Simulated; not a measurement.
**Ta₂N: density, localisation and related maps**

The calculation's input:

```
crystal:
  lattice:
    - [4.9715921024, 0.0, 0.0]
    - [0.0, 5.4294622173, 0.0]
    - [0.0, 0.0, 2.9890527781]
  atoms:
    - { symbol: Ta, position: [0.2364012528, 0.3329643526, 0.0] }
    - { symbol: Ta, position: [0.7635987472, 0.6670356474, 0.0] }
    - { symbol: Ta, position: [0.7364012528, 0.1670356474, 0.5] }
    - { symbol: Ta, position: [0.2635987472, 0.8329643526, 0.5] }
    - { symbol: "N", position: [0.0, 0.0, 0.0] }
    - { symbol: "N", position: [0.5, 0.5, 0.5] }
basis:
  ecutwfc: 420
kpoints:
  mp_grid: { grid: [8, 8, 12] }
hamiltonian:
  xc: pbe
scf:
  occupations: { method: gaussian, width: 0.1 }
output:
  forces: true
  stress: true
  eigenvalues: true
  write_density: true
  write_potential: true
  elf: true
  volumetric_format: npy
relax:
  adjacent_minimum: "off"
  f_tol: 0.01
  max_steps: 80
  cell: { stress_tol: 0.05 }
```

Launched as:

```sh
dft run input.yaml --threads 1 --pin off --max-ram 2560MiB --backend cpu --events-out ev --progress --plain --runs-dir out
```

Below, planes, directions and counts refer to the conventional cell (a = 4.93 Å, b = 5.44 Å, c = 3.01 Å, α = 90.00°, β = 90.00°, γ = 90.00°).

The fields are those of the relaxed geometry.

Space group Pnnm; started from the marcasite_58 prototype, which need not be the ambient phase.

Computed with DFT PBE, scalar-relativistic, plane waves, PAW.

Core electrons are frozen (PAW), and the valence fields are smoothed inside the atomic spheres.

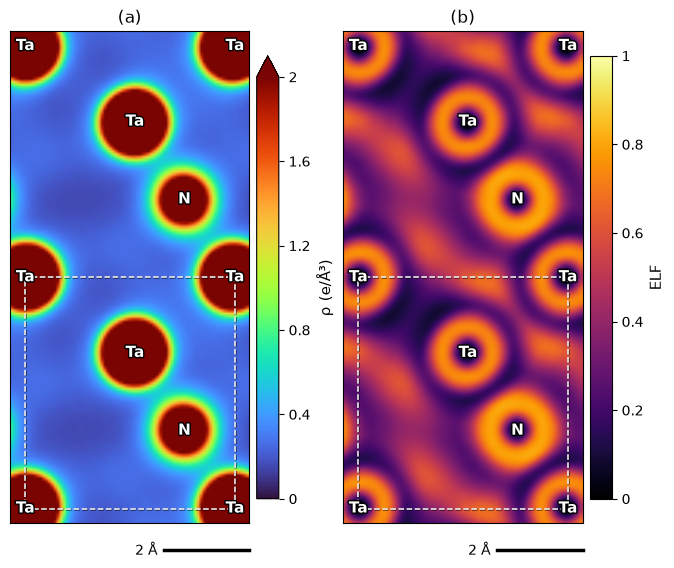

Figure 1. (a) valence electron density; (b) electron localisation function on the (001) plane of the conventional cell.

> What do the fields say about this system?

- The plane passes through Ta and N nuclei.
- Ta–N (2.17 Å): ρ is about 0.59 e/Å³ halfway; the ELF peaks at about 0.80 in the valence shell of N, 0.7 Å from its nucleus, and is about 0.20 at the midpoint; no shared electron pair shows on this line.
- Ta–Ta (2.95 Å): the density is about 0.3 e/Å³ at the midpoint; the ELF is about 0.40 at the midpoint.
- Ta–Ta (3.13 Å): the density is about 0.22 e/Å³ at the midpoint; the ELF is about 0.15 at the midpoint (no localised pair shows between them).
- Between the atoms the lowest density in this plane is 0.16 e/Å³.
- The features right at Ta lie inside the PAW spheres, where the map follows smoothed inner orbitals and isn't to be read closely.

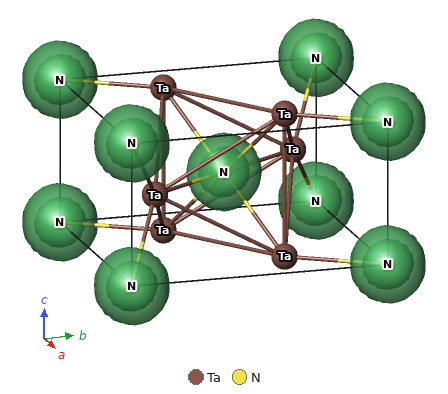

Figure 2. Isosurface of the ELF at 0.75 (green), seen slightly off an axis. Core shells and regions of very low density are left out. Sticks mark near contacts.

> Identify the bonds, lone pairs and shells in this picture.

The surface consists of two regions wrapped around N (the valence shell of each), counted in one cell of 6 atoms. Any copies at cell faces, edges or corners count once.

> Does the calculation make it a metal, or give it a gap?

It has no gap at the Fermi level in this calculation; for some compounds with open d or f shells that is a failure of the functional, or of the magnetic order tried, and not a property.

The PBE cell relaxation behind this (6 atoms in its input) took 95 s of wall time on one thread of Intel Xeon 6975P-C (Granite Rapids), with a peak memory of 0.7 GiB. The host was shared, so the time is rough. The program was a development build.
